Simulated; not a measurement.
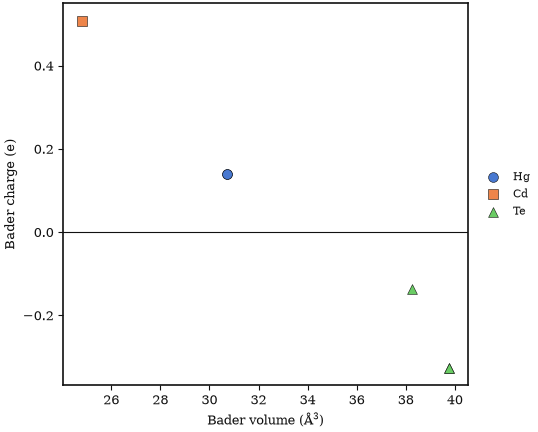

Bader charges of the atoms (positive: electrons lost), against the volumes of their basins.

System: CdHg₂Te₃, space group C2 (No. 5), 6 atoms in the cell.

```yaml
crystal:
  lattice:
    - [3.95567, -2.45637, 0.00000]
    - [3.95567, 2.45637, 0.00000]
    - [-0.83179, 0.00000, 10.50048]
  atoms:
    - { symbol: Cd, position: [0.37994, 0.62006, 0.50000] }
    - { symbol: Hg, position: [0.68776, 0.00147, 0.83282] }
    - { symbol: Hg, position: [0.99853, 0.31224, 0.16718] }
    - { symbol: Te, position: [0.48668, 0.03468, 0.34240] }
    - { symbol: Te, position: [0.48177, 0.51823, 0.00000] }
    - { symbol: Te, position: [0.96532, 0.51333, 0.65760] }
```

Method: DFT PBE, scalar-relativistic, plane waves, PAW, no spin polarisation, 8×8×4 k mesh, 420 eV cutoff.

What are the charges by element?

Answer. The Bader charges are Cd +0.51 e, Hg +0.14 e and Te from −0.33 to −0.14 e. Summed over the cell, Cd gives up most (0.5 e) and Te takes most (0.8 e).

Which atoms take the most room?

Answer. Te has the largest basins, 39.3 Å³ on average, and Cd the smallest, 24.8 Å³.

The structure is an invented one, so it need not be a known or stable phase. Spin-orbit coupling is left out, which matters for Hg.

Run time: the PBE single point behind this (6 atoms in its input) needed 70 s of wall time on 4 threads of Intel Xeon Gold 6455B (Sapphire Rapids), with a peak memory of 2.2 GiB. Command: `dft run input.yaml --threads 4 --pin off --max-ram 8192MiB --backend cpu --events-out ev --progress --plain --runs-dir out`. The host was shared with other jobs. The program was a development build.
